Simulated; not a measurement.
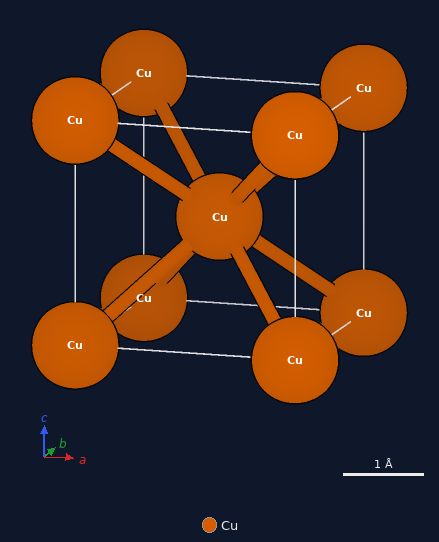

*The structure as given in the input (ball-and-stick view of the cell 2 times as large as that of the calculation, set on its symmetry axes, seen slightly off an axis).*

Near neighbours in the crystal (not all of them lie inside the picture): Cu has 8 Cu at 2.52 Å.

Run report: Cu, geometry relaxation

Cu (Im-3m, 1 atom in the cell), computed with DFT, PBE, all-electron LAPW, scalar-relativistic, no spin polarisation.

It belongs to a series of runs on one base structure; here: bcc relaxed under pressure, LAPW.

The program's output:
```
The last accepted step is kept in [file] (removed where the run ends without a failure and the disk answers)
LAPW: plane waves up to 9.601 Å⁻¹, error target 5.0e-4 eV per atom; small_component_spin mean_spin; Cu in spheres of 1.223 Å, 19 of its electrons in bands, Dirac shells [] (how accurate: hamiltonian.pseudopotentials.lapw.basis_error, Limitations)
Engine: dft, x86_64-unknown-linux-gnu
Pseudopotentials: kind: all_electron
Pseudopotential: Cu, LAPW, valence charge 19, lapw/all_electron/scalar/gaussian/Cu, Koelling and Harmon's equation, gaussian nucleus
Functional definition: PBE
  parameter kappa = 0.804
  parameter beta = 0.06672455060314922
  exchange = pbe_x(kappa = kappa, mu = beta*pi^2/3)
  correlation = pbe_c(beta = beta)
Crystal: 1 atoms, lattice volume = 12.354 Å³
Basis set: ecut = 351.1653974871592 eV, 177 PW (Γ), exchange–correlation at level 2
Bands: 14, of which v1, the nominal top of the filled ones, is band 10 counted from 1 (9 counted from 0)
Symmetry: 48 space group operations
Space group: Im-3m (ITA 229), of the structure as read, at distance tolerance 2.3e-5 Å
k-points: 195 of 5832
Non-local potential: Cu, projectors of the file, none
Initial density: superposition of atomic densities (chi_scale 0.1, normalization cell)
Initial wavefunctions: plane waves of lowest kinetic energy (no species holds an atomic orbital)
Functional: x = pbe(κ = 0.804, μ = 0.2195149727645171), c = pbe(β = 0.06672455060314922)
iter 1 solved again at ethr=1.25e-3 eV; its pass at ethr=1.00e-1 eV (dr2=2.38e-1 eV) is discarded
SCF iter   1: F=—  HF=-45035.108911 eV  |F-HF|=—  |Δ(HF+E_count)|=         —  Δρ=5.80e-2  dr2=2.38e-1  ethr=1.25e-3  ⟨swp⟩=2.1  Hψ=18819  notcnv=0
preconditioner: auto → none  [metal: Δε(μ)=0.037 eV  Ē_g=15.577 eV  σ=0.050 eV  W_gap=0.18  n_scr=0 (ndim 8)  ℏωp=35.0 eV  f_vac=0.000  D(μ)=0.42/eV (n_scr^D=0)]
SCF iter   2: F=—  HF=-45035.989091 eV  |F-HF|=—  |Δ(HF+E_count)|=   8.80e-1  Δρ=3.70e-2  dr2=9.64e-2  ethr=1.25e-3  ⟨swp⟩=3.0  Hψ=8922  notcnv=0
iter 3 solved again at ethr=5.25e-6 eV; its pass at ethr=5.07e-4 eV (dr2=9.97e-4 eV) is discarded
SCF iter   3: F=—  HF=-45034.350162 eV  |F-HF|=—  |Δ(HF+E_count)|=    1.64e0  Δρ=3.79e-3  dr2=9.97e-4  ethr=5.25e-6  ⟨swp⟩=2.0  Hψ=13700  notcnv=0
SCF iter   4: F=—  HF=-45034.259002 eV  |F-HF|=—  |Δ(HF+E_count)|=   9.12e-2  Δρ=6.98e-3  dr2=3.40e-3  ethr=5.25e-6  ⟨swp⟩=3.0  Hψ=9201  notcnv=0
SCF iter   5: F=—  HF=-45034.249707 eV  |F-HF|=—  |Δ(HF+E_count)|=   9.30e-3  Δρ=1.18e-3  dr2=9.61e-5  ethr=5.25e-6  ⟨swp⟩=2.1  Hψ=7333  notcnv=0
SCF iter   6: F=—  HF=-45034.249493 eV  |F-HF|=—  |Δ(HF+E_count)|=   2.14e-4  Δρ=3.00e-5  dr2=4.84e-8  ethr=5.06e-7  ⟨swp⟩=2.0  Hψ=7300  notcnv=0
SCF iter   7: F=-45034.249493 eV  HF=-45034.249493 eV  |F-HF|=4.92e-9  |Δ(HF+E_count)|=   1.04e-7  Δρ=2.20e-6  dr2=3.68e-10  ethr=2.55e-10  ⟨swp⟩=3.0  Hψ=7957  notcnv=0
SCF 1 converged in 7 iterations: F = -45034.249493 eV  dr2 = 3.68e-10
relax step   1: F+E_penalty+E_count = -45034.24949282 eV  Δ(F+E_penalty+E_count) = +0.000e0 eV  max|allowed force component| = 0.000e0 eV/Å  Δτ_max = 0.0000 Å  P = -3.722 GPa  Ω = 12.354 Å³  (7 SCF iters, accepted)
Initial density: handed on by an earlier stage of this run
Initial wavefunctions: those handed on with the density
iter 1 solved again at ethr=1.92e-12 eV; its pass at ethr=1.00e-1 eV (dr2=3.65e-10 eV) is discarded
SCF iter   1: F=—  HF=-45034.249493 eV  |F-HF|=—  |Δ(HF+E_count)|=         —  Δρ=2.20e-6  dr2=3.65e-10  ethr=1.92e-12  ⟨swp⟩=5.7  Hψ=15097  notcnv=0
preconditioner: auto → none  [metal: Δε(μ)=0.009 eV  Ē_g=16.749 eV  σ=0.050 eV  W_gap=0.05  n_scr=0 (ndim 8)  ℏωp=35.0 eV  f_vac=0.000  D(μ)=0.66/eV (n_scr^D=12)]
SCF iter   2: F=-45034.249493 eV  HF=-45034.249493 eV  |F-HF|=8.77e-9  |Δ(HF+E_count)|=  4.15e-10  Δρ=2.05e-6  dr2=2.30e-10  ethr=1.92e-12  ⟨swp⟩=3.0  Hψ=7822  notcnv=0
SCF 2 converged in 2 iterations: F = -45034.249493 eV  dr2 = 2.30e-10
relax step   2: F+E_penalty+E_count = -45034.24949281 eV  Δ(F+E_penalty+E_count) = +3.201e-9 eV  max|allowed force component| = 0.000e0 eV/Å  Δτ_max = 0.0000 Å  P = -3.723 GPa  Ω = 12.354 Å³  stress off target by 2.28e-2 GPa  SCF on the basis re-selected at this cell (its energy is not comparable with the rows above)  (2 SCF iters)
```

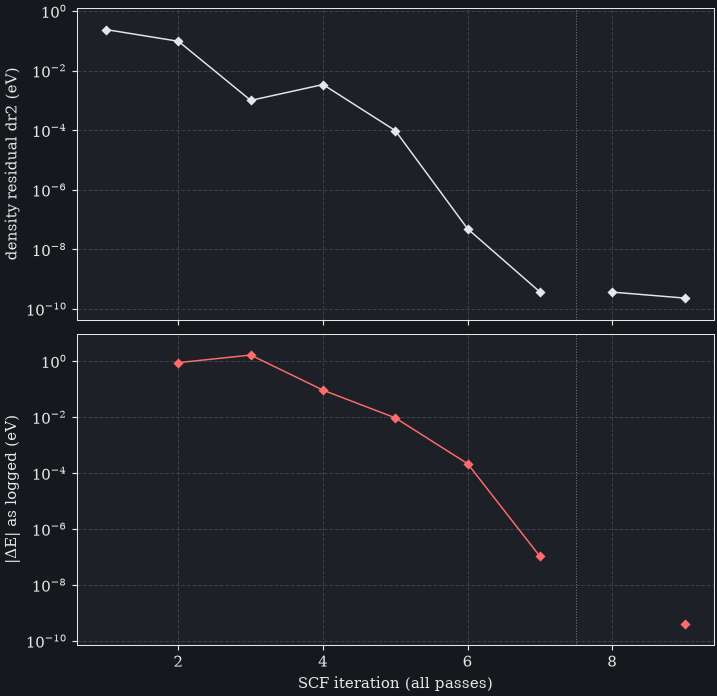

*Convergence of the self-consistent field: density residual dr2 and size of the energy change against the SCF iteration. The dotted lines part the SCF passes of the relaxation: geometry steps, rejected trials and re-solves on a re-selected basis.*

The passes take 7 and 2 iterations.

```
basis re-selected at this cell: Δ(F+E_penalty+E_count) = +3.201e-9 eV, ΔP = -0.001 GPa vs the last step (what re-selecting the basis moved, after the strain that the cell walked since its last selection, with what the two solves' SCF thresholds leave and, on support functions, any second-order correction that the steps lacked; it is no measure of the basis error at this ecutwfc). This SCF's stress stands 2.28e-2 GPa from its target on what of the cell is left free (relax.cell.stress_tol is 3.00e-2 GPa) and its largest allowed force component is 0.00e0 eV/Å (relax.f_tol is 5.00e-3 eV/Å): within both
SCF converged after 2 iterations
Free energy (F): -45034.249493 eV
Harris-Foulkes:  -45034.249493 eV  (|F-HF|=8.77e-9)
Internal energy: -45034.244601 eV  (E = F + TS)
E sigma→0 (E₀):  -45034.247047 eV
Entropy (-TS):   -0.004891 eV (-4.891 meV/atom)
Fermi energy:    15.678575 eV
--- Per-component energies (eV) ---
  E_band       = -377.955474
  E_kinetic    = 45807.276982
  E_xc         = -1840.373293
  E_electrostatic = -89001.148290  (all electrons and nuclei)
  E_smearing   = -0.004891  (= −TS)
  E_closure    = 0.000000  (closes the sum)
  E_atoms      = -45030.532457  (free atoms, spherical and without spin; not in F)
  Σ components = -45034.249493   (vs F -45034.249493, Δ=0.00e0)
  Basis errors (estimates in eV, not in F): energy 1.3e-4 per atom: plane waves 1.2e-4 (6.6e-5 summed), levels above the bands 1.6e-133, relativity 8.2e-9, radial functions 5.7e-6, core shells 5.9e-11; eigenvalues (radial functions only) 1.8e-5; not estimated: angular momenta, meshes, grids; target (lapw.basis_error) 5.0e-4; muffin-tin radii Cu 1.223 Å
--- Forces (eV/Å), atoms counted from 1 ---
  atom   1  Cu    -0.00000000    -0.00000000     0.00000000
  max |Σ_I F_I| component: 1.54e-32 eV/Å
--- Stress (GPa, compression-positive) ---
       -3.722835      -0.000000       0.000000
       -0.000000      -3.722835      -0.000000
        0.000000      -0.000000      -3.722835
  P = ⅓ Tr σ = -3.7228 GPa (-37.228 kbar)
--- Band table (eV; the first three rows and the last of 195) ---
  k-point 0: bands = ["-96.8007", "-54.1232", "-54.1232", "-54.1232", "6.6087", "12.7264", "12.7264", "12.7264", "13.6843", "13.6843", "40.3036", "40.3036", "40.3036", "43.0244"]
  k-point 1: bands = ["-96.8003", "-54.1261", "-54.1243", "-54.1232", "6.7241", "12.7055", "12.7257", "12.7696", "13.6637", "13.6859", "38.8803", "39.9356", "39.9634", "41.6633"]
  k-point 2: bands = ["-96.7992", "-54.1342", "-54.1272", "-54.1231", "7.0666", "12.6454", "12.7190", "12.8957", "13.6128", "13.6909", "36.0860", "38.7504", "39.2572", "39.8655"]
  k-point 194: bands = ["-96.7784", "-54.1946", "-54.1946", "-54.1946", "11.2948", "11.2948", "14.2127", "14.2127", "14.2127", "23.6236", "23.6236", "23.6236", "28.9349", "28.9349"]
--- Relaxed structure (1 steps of the walk, 1 accepted, 1 SCFs on fresh bases) ---
  F+E_penalty+E_count = -45034.24949281 eV   max|allowed force component| = 0.000e0 eV/Å   (the final SCF, on the basis selected at the relaxed cell)
  cell:  # Å, volume = 12.3541 Å³
    - [-1.4562970586, 1.4562970586, 1.4562970586]
    - [1.4562970586, -1.4562970586, 1.4562970586]
    - [1.4562970586, 1.4562970586, -1.4562970586]
  atoms:
    - { symbol: Cu, position: [0.0, 0.0, 0.0] }
```

Trajectory as extended XYZ (Å, eV, eV/Å), 2 frames, from step=1 to step=2:
```
1
Lattice="-1.4563 1.4563 1.4563 1.4563 -1.4563 1.4563 1.4563 1.4563 -1.4563" Properties=species:S:1:pos:R:3:forces:R:3 step=1 energy=-45034.24949 pressure_GPa=-3.72
Cu    0.0000    0.0000    0.0000    0.0000   0.0000   0.0000
1
Lattice="-1.4563 1.4563 1.4563 1.4563 -1.4563 1.4563 1.4563 1.4563 -1.4563" Properties=species:S:1:pos:R:3:forces:R:3 step=2 energy=-45034.24949 pressure_GPa=-3.72
Cu    0.0000    0.0000    0.0000    0.0000   0.0000   0.0000
```

This output came from the following input.

Input file:
```yaml
crystal:
  lattice:
    - [-1.4562970586, 1.4562970586, 1.4562970586]
    - [1.4562970586, -1.4562970586, 1.4562970586]
    - [1.4562970586, 1.4562970586, -1.4562970586]
  atoms:
    - { symbol: Cu, position: [0.0, 0.0, 0.0] }
kpoints:
  mp_grid: { grid: [18, 18, 18] }
scf:
  occupations: { method: fermi_dirac, width: 0.05 }
hamiltonian:
  xc: pbe
  pseudopotentials: { kind: all_electron, lapw: { basis_error: 0.0005 } }
output:
  forces: true
  stress: true
  eigenvalues: true
relax:
  f_tol: 0.005
  max_steps: 12
  cell: { p_target: -3.7, stress_tol: 0.03 }
```

Command:
```bash
dft run input.yaml --threads 1 --pin off --max-ram 3584MiB --backend cpu --events-out ev --progress --plain --runs-dir out
```

Key numbers:

- outcome: converged
- space group (tolerance 0.01 Å): Im-3m (229)
- electrons in bands: 19
- free energy: −45034.2495 eV
- Fermi energy: 15.679 eV
- pressure: −3.72 GPa
- final volume: 12.35 Å³
- largest force (length of the vector) at the end: under 0.001 eV/Å
- final cell: a = 2.522 Å, b = 2.522 Å, c = 2.522 Å, α = 109.47°, β = 109.47°, γ = 109.47°
- hardware: 1 thread of Intel Xeon (Sapphire Rapids), 32 GiB of memory available, shared host
- wall time: 18 s
- peak memory: 0.4 GiB
